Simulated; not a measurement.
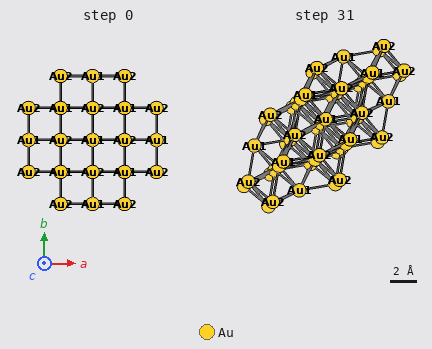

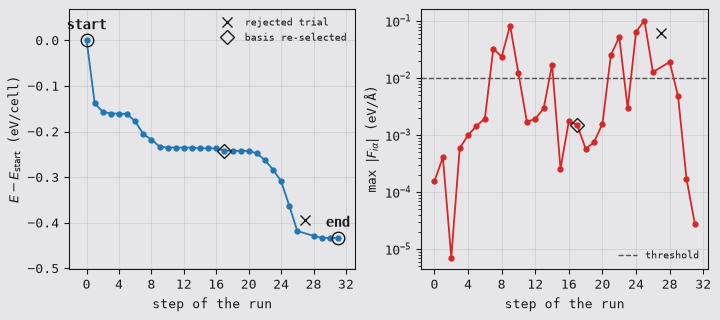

First and last geometry of a relaxation of solid Au (a generated structure, set up in I4_1/amd), with the history of the run. The picture is a ball-and-stick view of the conventional cell (2 times the calculation's cell), seen along the c axis. Lengths and directions refer to the drawn axes.

Phase: beta-Sn type.

Theory: DFT, r2SCAN, plane waves (500 eV) with PAW, scalar-relativistic. Settings: plane-wave cutoff 500 eV; k-point mesh 13 × 13 × 9; occupations fermi dirac; smearing width 0.1 eV; no spin polarisation; cell and atoms relaxed; force threshold 0.01 eV/Å; at most 60 steps.

Did the run converge, and what did it change?

The run was cut off at its time limit before the program reported convergence, but its last step already meets the force threshold: the largest component is under 0.0001 eV/Å against 0.01 eV/Å. The pressure is within 0.01 GPa of its target. The largest moves relative to the cell, 0.21 Å, are those of Au1 and Au2. Au1 goes along [−1 1 0]. The volume changes by −1.7 %, with a = b 5.072 → 5.620 Å (+10.8 %), c 2.769 → 2.895 Å (+4.6 %), α 90.0° → 75.1°, β 90.0° → 75.1°, γ 90.0° → 53.1°. Among the contacts that change: Au1–Au1 3.844 → 2.899 Å, Au1–Au2 3.278 → 2.934 Å, Au1–Au2 (another image) 2.629 → 2.931 Å, Au1–Au1 (another image) 2.769 → 2.895 Å. Bond angles that change, for instance: Au2–Au1–Au2 94.0° → 146.7°, Au2–Au1–Au2 94.0° → 59.3°, Au2–Au1–Au2 94.0° → 110.5°. The space group (tolerance 0.01 Å) goes from I4_1/amd (No. 141) to P6_3/mmc (No. 194). After 29 accepted moves (31 points after the start) the energy has fallen by 0.433 eV per cell of the calculation. Largest force component: 0.00016 eV/Å at the start, under 0.0001 eV/Å at the end. The pressure goes from 12.53 to 0.00 GPa. The line search rejected the trial step at point 27 of the run, counted from 0. At 1 point the geometry stayed and the basis and grid were re-selected for the new cell (energy shift of 5.3 meV per cell of the calculation at most each time). Cost: 30 min on 1 thread of Intel(R) Xeon(R) Platinum 8259CL CPU @ 2.50GHz (Skylake/Cascade Lake) (shared host), peak memory 0.91 GiB.
